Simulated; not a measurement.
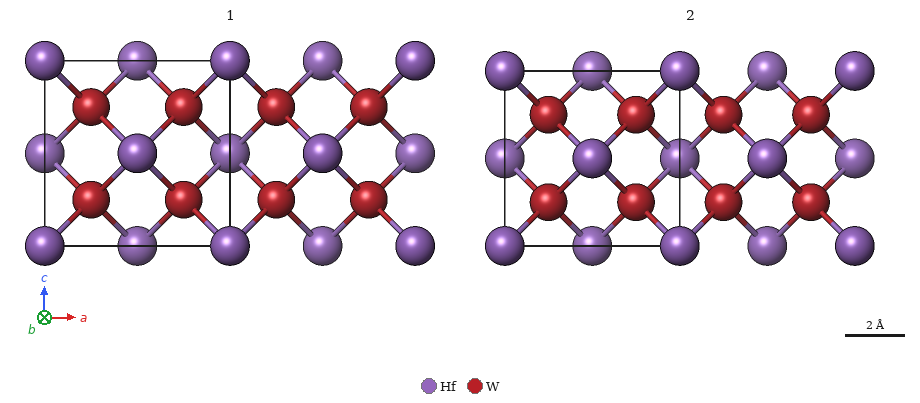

Two geometries of solid HfW2 (a generated structure, set up in Fm-3m) (coarse preliminary run), drawn at one scale. One is the start of a relaxation, the other its converged end. Style: ball-and-stick. Shown: the conventional cell (4 times the calculation's cell), repeated 2 × 1 × 1 with one cell outlined, along the b axis. Lengths and directions refer to the drawn axes.

Level of theory: DFT PBE, scalar-relativistic, plane waves, PAW. Set-up: plane-wave cutoff 420 eV; k-point mesh 6 × 6 × 6; occupations gaussian; smearing width 0.1 eV; no spin polarisation; cell and atoms relaxed; force threshold 0.04 eV/Å; at most 70 steps.

Q: Which of the two is the end point?

A: Structure 1 is the relaxed one. The atoms keep their places relative to the cell (all moves are under 0.005 Å). The drawn cell changes as follows: a = b = c 5.952 → 6.298 Å (+5.8 %); the volume changes by +18.5 %. Near-neighbour distances that change, for instance: W–W 2.976 → 3.149 Å, Hf–W 2.577 → 2.727 Å. The space group stays Fm-3m (No. 225). After 3 accepted moves (4 points after the start) the energy has fallen by 290 meV per atom. All forces vanish by symmetry, so only the cell relaxes. The pressure goes from 32.69 to 0.02 GPa. At 1 point the geometry stayed and the basis and grid were re-selected for the new cell (energy shift of 1.2 meV per atom at most each time).

The PBE cell relaxation behind this (3 atoms in its input) took 10 s of wall time on one thread of Arm Neoverse V1, with a peak memory of 0.35 GiB. Launch command: `dft run input.yaml --threads 1 --pin off --max-ram 2048MiB --backend cpu --events-out ev --progress --plain --runs-dir out`. The host was shared with other jobs. The program was a development build.
